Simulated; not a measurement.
Input of the run:

```
crystal:
  lattice:
    - [-1.2833956504, 1.2833956504, 1.8140484789]
    - [1.2833956504, -1.2833956504, 1.8140484789]
    - [1.2833956504, 1.2833956504, -1.8140484789]
  atoms:
    - { symbol: Cu, position: [0.5, 0.5, 0.0] }
basis:
  ecutwfc: 420
kpoints:
  mp_grid: { grid: [30, 30, 30] }
  band_path:
    path:
      - [[0.0, 0.0, 0.0], [0.0, 0.0, 0.5], [0.25, 0.25, 0.25], [0.0, 0.5, 0.0], [0.0, 0.0, 0.0], [0.5, 0.5, -0.5], [0.37513055, 0.62486945, -0.37513055]]
      - [[-0.37513055, 0.37513055, 0.37513055], [0.0, 0.0, 0.0]]
      - [[0.0, 0.0, 0.5], [-0.2502611, 0.2502611, 0.5]]
      - [[0.5, 0.5, -0.2502611], [0.5, 0.5, -0.5]]
    npoints: 14
hamiltonian:
  xc: pbe
scf:
  occupations: { method: gaussian, width: 0.1 }
  n_extra_bands: 6
output:
  forces: true
  stress: true
  eigenvalues: true
  populations: true
  dos: { projected: true, de: 0.02, nscf_kmesh: { grid: [36, 36, 36] } }
  bader: true
  write_density: true
  write_potential: true
  elf: true
  volumetric_format: npy
```

Launched with:
```bash
dft run input.yaml --threads 1 --pin off --max-ram 2560MiB --backend cpu --events-out ev --progress --plain --runs-dir out
```

Predict the main features of the band structure and density of states. The path is Γ–X–P–N–Γ–M–S|S0–Γ|X–R|G–M.

A metal: 1 band crosses the Fermi level along this path. Bands cross the Fermi level on Γ–X, P–N, Γ–M and S0–Γ, and not on X–P, N–Γ, M–S, X–R and G–M. At X the nearest levels lie 1.47 eV below and 1.43 eV above the Fermi level. The density of states at the Fermi level is about 0.31 per eV and cell (mean within 0.25 eV).

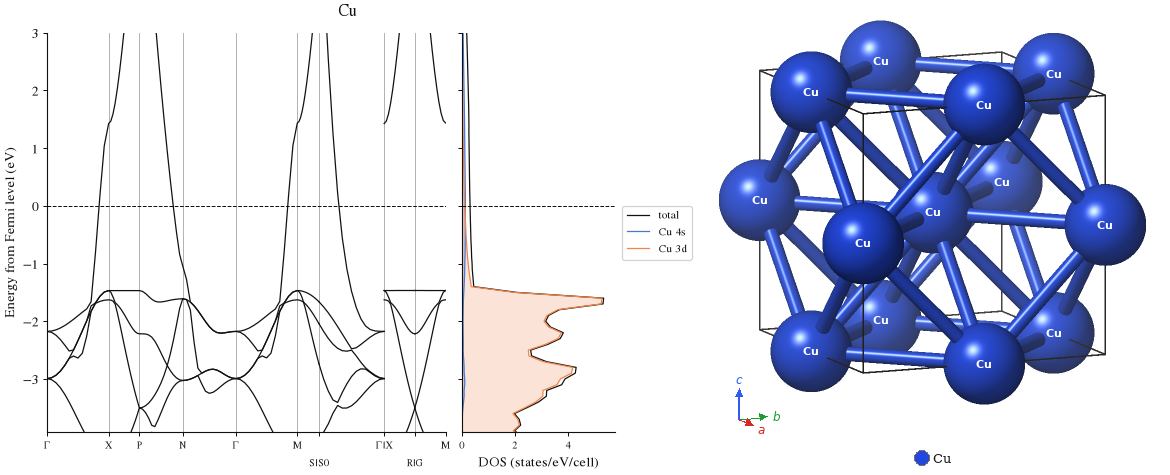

Band structure and density of states, beside the structure. Energies are counted from the Fermi level. The partial curves are projected on Löwdin-orthogonalised atomic shells; they sum to less than the total at higher energies, where shells without a projector contribute.

The PBE single point behind this needed 44 s of wall time on one thread of Arm Neoverse V2, with a peak memory of 0.69 GiB. The host was shared, so the time is rough. The program was a development build.
